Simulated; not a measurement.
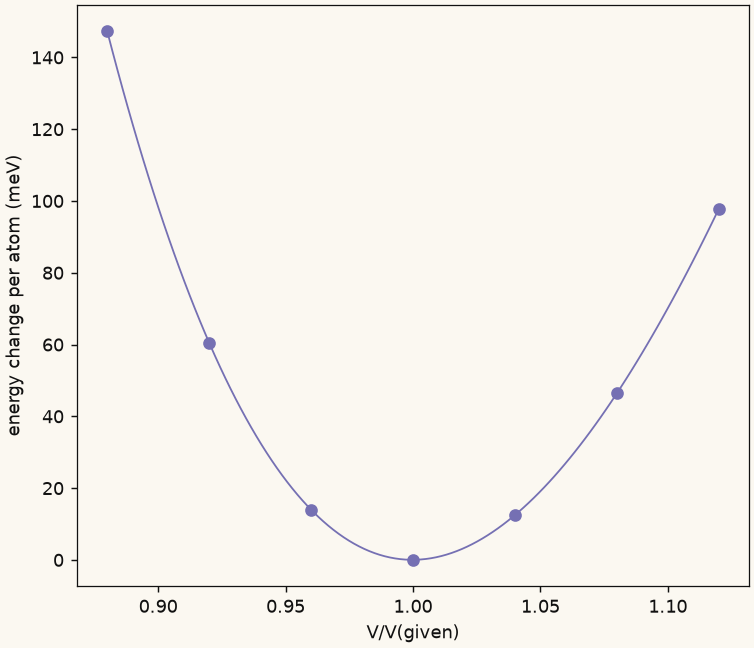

The picture above shows the energy change per atom against V/V(given).

Calculation: plane-wave DFT, scalar-relativistic PAW made under PBE with cores redone for the functional, no dispersion; the given relaxed cell is scaled uniformly, energy at zero smearing counts from the unscaled cell, pressure at the given Fermi-Dirac smearing is positive in compression. Level: BLYP, spin-polarised. The state reached is without moments.

For which of these solids was it computed?
A. Cr, P6_3/mmc (No. 194), 12.3 Å³/atom
B. La, P6_3/mmc (No. 194), 40.0 Å³/atom
C. Ti, P6_3/mmc (No. 194), 17.8 Å³/atom

Answer. A, Cr: energy change per atom from 0 meV to 147 meV, V0 12.32 Å³/atom, B0 214 GPa. The others give: Ti, energy change per atom from 0 meV to 101 meV, V0 17.78 Å³/atom, B0 105 GPa; La, energy change per atom from 0.00 meV to 50.83 meV, V0 39.91 Å³/atom, B0 25.2 GPa.

For Cr, limits of the calculation: search for a lower magnetic state is off.

Run times: 21 timed runs behind this (BLYP equation of state; inputs of 2 to 4 atoms) took 9.1 to 24 s of wall time each (median 15 s), on 2 to 4 threads of Arm Neoverse V1 (where recorded). Some hosts were shared, and the program was a development build.
